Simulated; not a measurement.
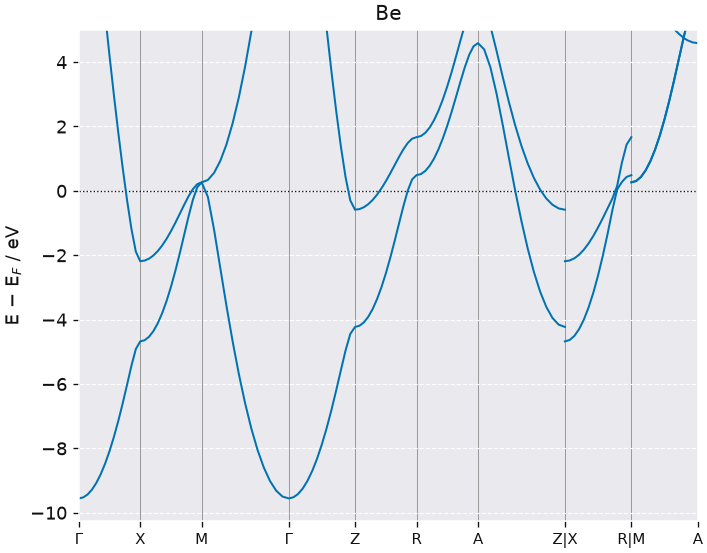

Band structure. Energies are counted from the Fermi level.

> Which Bravais lattice do the labels of the path belong to?

A primitive tetragonal lattice: the path Γ–X–M–Γ–Z–R–A–Z|X–R|M–A runs through the special points of its Brillouin zone.

Input of the run:

```yaml
crystal:
  lattice:
    - [2.23274, 0.0, 0.0]
    - [0.0, 2.23274, 0.0]
    - [0.0, 0.0, 2.06565]
  atoms:
    - { symbol: Be, position: [0.5, 0.5, 0.0] }
hamiltonian:
  xc: pbe
  pseudopotentials: { kind: paw }
kpoints:
  mp_grid: { grid: [12, 12, 13] }
  band_path:
    path:
      - [[0.0, 0.0, 0.0], [0.0, 0.5, 0.0], [0.5, 0.5, 0.0], [0.0, 0.0, 0.0], [0.0, 0.0, 0.5], [0.0, 0.5, 0.5], [0.5, 0.5, 0.5], [0.0, 0.0, 0.5]]
      - [[0.0, 0.5, 0.0], [0.0, 0.5, 0.5]]
      - [[0.5, 0.5, 0.0], [0.5, 0.5, 0.5]]
    npoints: 14
scf:
  occupations: { method: fermi_dirac, width: 0.05 }
  n_extra_bands: 6
output:
  forces: true
  stress: true
  eigenvalues: true
  fatbands: true
```

System: Be, space group P4/mmm, 1 atom in the cell.

PBE, built-in PAW, no spin polarisation, no spin-orbit coupling, 12×12×13 k mesh, 420 eV cutoff, Fermi-Dirac smearing of 0.05 eV.

> Is there a gap at the Fermi level?

A metal: 2 bands cross the Fermi level along this path.

> On which lines of the path do bands cross the Fermi level?

Bands cross the Fermi level on Γ–X, X–M, M–Γ, Γ–Z, Z–R, A–Z and X–R, and not on R–A and M–A.

The cell was built by a generator and needn't be a form met in nature.

Run time: the PBE band structure behind this took 1.1 s on 2 threads of AMD EPYC 7R43 (Zen 3), with a peak memory of 0.31 GiB. Launch command: `dft run input.yaml --threads 2 --pin off --max-ram 5632MiB --backend cpu --events-out ev --progress --plain --runs-dir out`. The host was shared, and the program was a development build.
